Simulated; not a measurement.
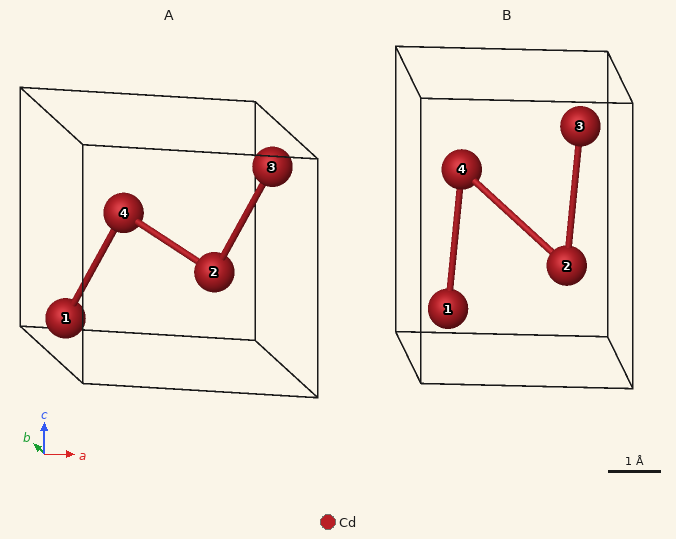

Two geometries of crystalline Cd (built on the alpha-gallium_64 type) (coarse preliminary run), drawn at one scale. One is the start of a relaxation, the other its converged end. The picture is a ball-and-stick view of the cell of the calculation, seen slightly off an axis.

These are results of an electronic-structure code, DFT r2SCAN, scalar-relativistic, plane waves, PAW, not measurements. Set-up: plane-wave cutoff 500 eV; k-point mesh 4 × 4 × 4; occupations gaussian; smearing width 0.1 eV; no spin polarisation; cell and atoms relaxed; force threshold 0.04 eV/Å; at most 70 steps.

### Which geometry has the lower energy?

Structure B is the relaxed one. Case: alpha-gallium type (Cmce, No. 64). Over 12 accepted moves (15 points after the start) the energy falls by 220 meV per atom. The largest force component goes from 0.77 to 0.0017 eV/Å. The pressure goes from 9.01 to 0.01 GPa. The line search rejected the trial steps at points 11, 13 of the run, counted from 0. At 1 point the geometry stayed and the basis and grid were re-selected for the new cell (energy shift of 3.3 meV per atom at most each time). The largest moves relative to the cell, 0.51 Å, are those of Cd1, Cd2, Cd3 and Cd4. Cd1 goes along [3 −3 2]. The drawn cell changes as follows: a = b 4.676 → 4.116 Å (−12.0 %), c 4.758 → 5.684 Å (+19.5 %), γ 118.9° → 102.5°; the volume changes by +3.3 %. Near-neighbour distances that change, for instance: Cd1–Cd3 2.567 → 3.172 Å, Cd1–Cd2 2.883 → 2.946 Å, Cd1–Cd3 (another image) 2.944 → 2.961 Å, Cd1–Cd4 2.851 → 2.866 Å. The space group stays Cmce (No. 64). The run took of the order of 90 core-seconds on a shared host.
